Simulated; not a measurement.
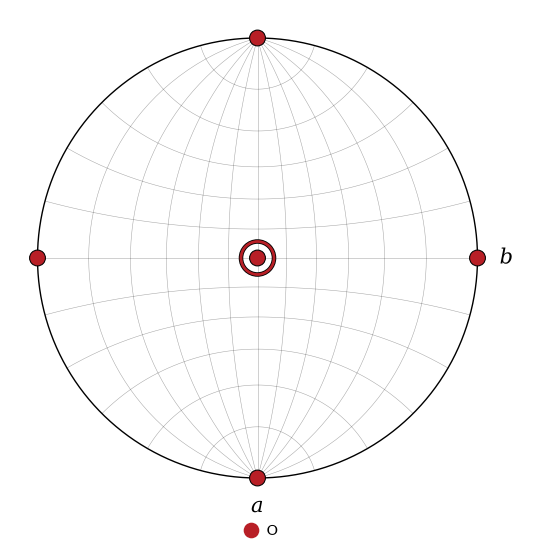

Crystal: CuO, the input geometry of an electronic-structure calculation (not necessarily at equilibrium); the starting structure was generated, so it need not be a known form of this composition. Directions from one copper atom at (0, 0, 0) to its bonded neighbours, in stereographic projection down c (filled: above the plane of the page or in it, open: below). Symmetry computed with spglib at a tolerance of 0.002 Å; standard conventional cell.

Neighbours are counted up to 2.42 Å for O.

```yaml
crystal:
  lattice:
    - [4.24507, 0.00000, 0.00000]
    - [0.00000, 4.24507, 0.00000]
    - [0.00000, 0.00000, 4.24507]
  atoms:
    - { symbol: Cu, position: [0.00000, 0.00000, 0.00000] }
    - { symbol: O, position: [0.50000, 0.00000, 0.00000] }
    - { symbol: Cu, position: [0.00000, 0.50000, 0.50000] }
    - { symbol: O, position: [0.50000, 0.50000, 0.50000] }
    - { symbol: Cu, position: [0.50000, 0.00000, 0.50000] }
    - { symbol: O, position: [0.00000, 0.00000, 0.50000] }
    - { symbol: Cu, position: [0.50000, 0.50000, 0.00000] }
    - { symbol: O, position: [0.00000, 0.50000, 0.00000] }
```

Question: How many neighbours are there, and at what angles?

Answer: 6: 6 O at 2.12 Å. Angles between bonds: 90° (12×), 180° (3×).

Question: What is the site's symmetry in the crystal?

Answer: Point group m-3m (Oh), order 48: three fourfold axes, four threefold axes, six twofold axes, nine mirror planes, an inversion centre. In No. 225, Fm-3m this is Wyckoff position 4a.

The calculation behind this (2 atoms in its input) took 14 s on one thread of AMD EPYC 9R45 (Zen 5), with a peak memory of 0.56 GiB. Command: `dft run input.yaml --threads 1 --pin off --max-ram 2048MiB --backend cpu --events-out ev --progress --plain --runs-dir out`. The host was shared with other jobs. The program was a development build.
